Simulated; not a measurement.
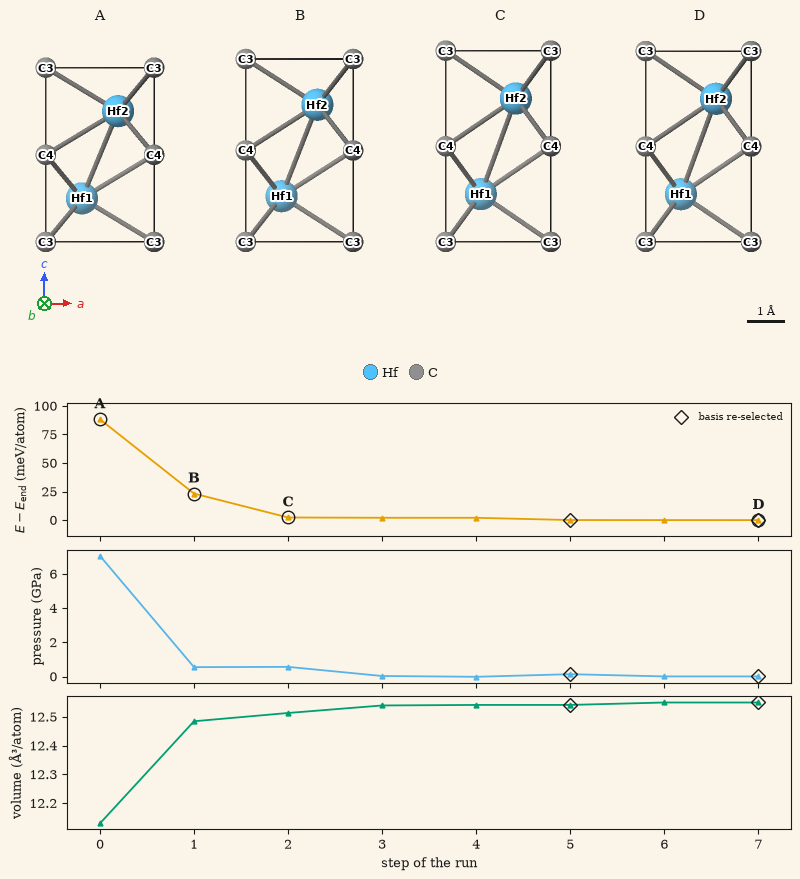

Frames of a relaxation of crystalline HfC (built on the antiNiAs type), marked on the history of the run. A ball-and-stick model of the cell of the calculation, seen along the b axis.

Computed with an electronic-structure code, DFT PBE, scalar-relativistic, plane waves, PAW. Settings: plane-wave cutoff 420 eV; k-point mesh 12 × 12 × 8; occupations gaussian; smearing width 0.05 eV; no spin polarisation; cell and atoms relaxed; force threshold 0.01 eV/Å; at most 60 steps.

Question: Describe the path.

Answer: After 5 accepted moves (7 points after the start) the energy has fallen by 88.3 meV per atom. All forces vanish by symmetry, so only the cell relaxes. The pressure goes from 7.06 to 0.01 GPa. At 2 points the geometry stayed and the basis and grid were re-selected for the new cell (energy shift of 2.0 meV per atom at most each time). The atoms keep their places relative to the cell (all moves are under 0.005 Å). Cell: a = b 3.426 → 3.330 Å (−2.8 %), c 4.774 → 5.227 Å (+9.5 %). Volume +3.5 %. Some distances before and after: Hf1–Hf2 3.100 → 3.245 Å, Hf1–Hf1 3.426 → 3.330 Å, Hf1–C3 2.310 → 2.325 Å. Among the angles between lasting bonds that change: Hf1–C3–Hf1 95.7° → 91.5°, Hf1–C3–Hf2 84.3° → 88.5°. The space group stays P6_3/mmc (No. 194). Cost: 33 s on 2 threads of Arm Neoverse V2, with other jobs on the host, peak memory 0.43 GiB. Energy changes below include the shifts from bases selected anew. From step 0 to 1: volume +2.9 %, energy −65.0 meV per atom. From step 1 to 2: volume +0.2 %, energy −20.9 meV per atom. From step 2 to 7: volume +0.3 %, energy −2.3 meV per atom.

```csv
step,"E − E(0), meV/atom","pressure, GPa","volume, Å³/atom",note
0,0.00,7.06,12.130,
1,-65.04,0.55,12.485,
2,-85.98,0.57,12.513,
3,-86.25,0.03,12.539,
4,-86.26,-0.01,12.541,
5,-88.22,0.14,12.541,"same geometry, new basis"
6,-88.26,0.01,12.550,
7,-88.27,0.01,12.550,"same geometry, new basis"
```
